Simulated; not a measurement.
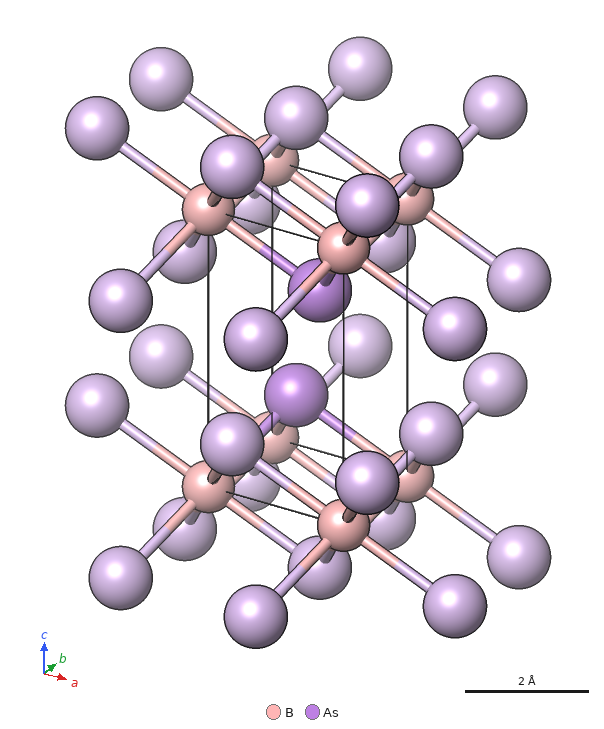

A ball-and-stick rendering, viewed slightly off an axis. The parallelepiped is the conventional unit cell. Outside the box, the atoms bonded to those within are drawn, in fainter colours. Cell: a = 3.33 Å, b = 3.33 Å, c = 4.69 Å, α = 90.00°, β = 90.00°, γ = 120.00°.

It goes back to a structure type filled with these elements by a generator (whether the compound takes this form wasn't checked). Earlier steps of the study, as a rule a relaxation of our own, may have changed the cell and positions, so they can lie some per cent off the listed ones. The program was used for an electronic-structure calculation on it.

Q: Notes on the structure:

A: The material is BAs2. The structure has P-3m1 (No. 164) symmetry and a primitive hexagonal lattice. The cell has 3 atoms, namely 1 B, 2 As. The neighbours of B are six As in an octahedral arrangement at about 2.3 Å. Each As atom has three B in a trigonal pyramidal arrangement at about 2.3 Å around it. The contacts within bonding distance build BAs2 layers parallel to (001).

Method used: DFT PBE, scalar-relativistic, plane waves, PAW. It ran with a basis cut at 420 eV, the zone sampled with 18×18×10 points, Gaussian smearing of 0.1 eV, no spin polarisation.

Q: What is the band gap, if any?

A: No gap: in this calculation bands cross the Fermi level.

Q: Give the Bader charge of each element.

A: B -0.22 e; As +0.11 e.

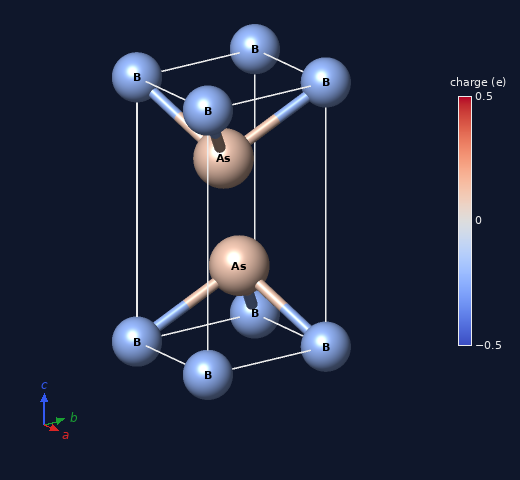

The atoms coloured by those charges. The run's cell of 3 atoms is drawn.

Q: Does the calculation find this structure at rest?

A: Yes. All forces vanish to within 0.01 eV/Å. The pressure is 0.0 GPa, close to zero.

Time and hardware: the PBE single point behind this (3 atoms in its input) took 2.2 min on one thread of Intel Xeon at 2.5 GHz (Skylake/Cascade Lake), with a peak memory of 0.66 GiB. Command: `dft run input.yaml --threads 1 --pin off --max-ram 2560MiB --backend cpu --events-out ev --progress --plain --runs-dir out`. The host was shared with other jobs. The program was a development build.
